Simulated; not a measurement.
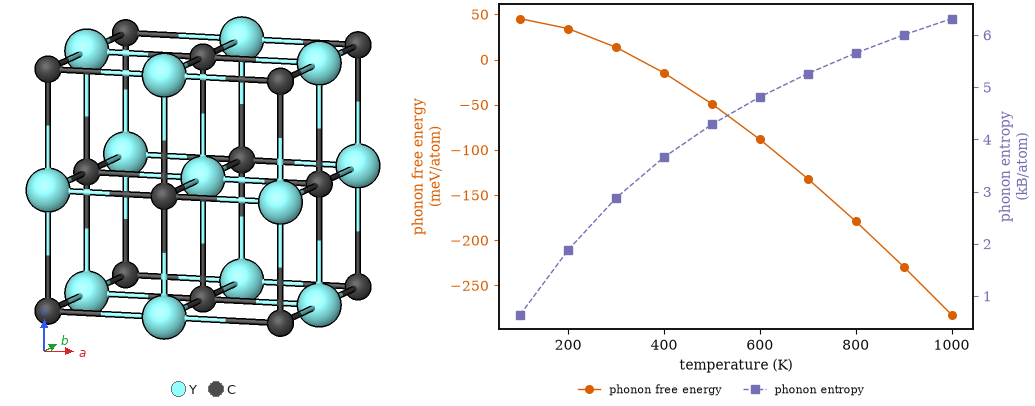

The picture above shows the phonon free energy and phonon entropy against temperature for YC, space group Fm-3m (No. 225) (cell built by us, not taken from a database). The conventional cell is drawn beside the plot.

Starting cell:
```cif
data_structure
_symmetry_space_group_name_H-M 'P 1'
_symmetry_Int_Tables_number 1
_cell_length_a 3.5571
_cell_length_b 3.5571
_cell_length_c 3.5571
_cell_angle_alpha 60.000
_cell_angle_beta 60.000
_cell_angle_gamma 60.000
_cell_volume 31.83
loop_
_atom_site_label
_atom_site_type_symbol
_atom_site_fract_x
_atom_site_fract_y
_atom_site_fract_z
_atom_site_occupancy
Y1 Y 0.50000 0.50000 0.50000 1
C1 C 0.00000 0.00000 0.00000 1
```

How it was computed, with an electronic-structure code: plane-wave density functional theory, PAW datasets, Gaussian smearing 0.15 eV: harmonic lattice thermodynamics at fixed volume from displacements in the supercell given; kB is Boltzmann's constant. Level: PBEsol, no spin polarisation.

| setting | value |
| --- | --- |
| PAW set | soft_2 |
| wave cutoff | 420 eV |
| symmetry use | detected |
| k mesh of unit cell | 12×12×12 |
| supercell | (3, 3, 3) |

Q: Read off the course of the phonon free energy.

A: It falls from 45 meV/atom at temperature 100 K to −282 meV/atom at 1000 K.

Q: What does the phonon entropy do across the range?

A: It rises from 0.643 kB/atom at temperature 100 K to 6.313 kB/atom at 1000 K.

Q: What does the calculation give for the zero point phonon energy?

A: 46.8 meV/atom.

Note: a metal or a gap under 0.1 eV, low and unstable modes depend on mesh and smearing.

Time and hardware: the PBEsol phonon run behind this took 3.1 min on 4 threads of Arm Neoverse V1, with a peak memory of 4.9 GiB. Command: `dft run input.yaml --threads 4 --pin off --max-ram 8192MiB --backend cpu --events-out ev --progress --plain --runs-dir out`. The host was shared, so the time is rough. The program was a development build.
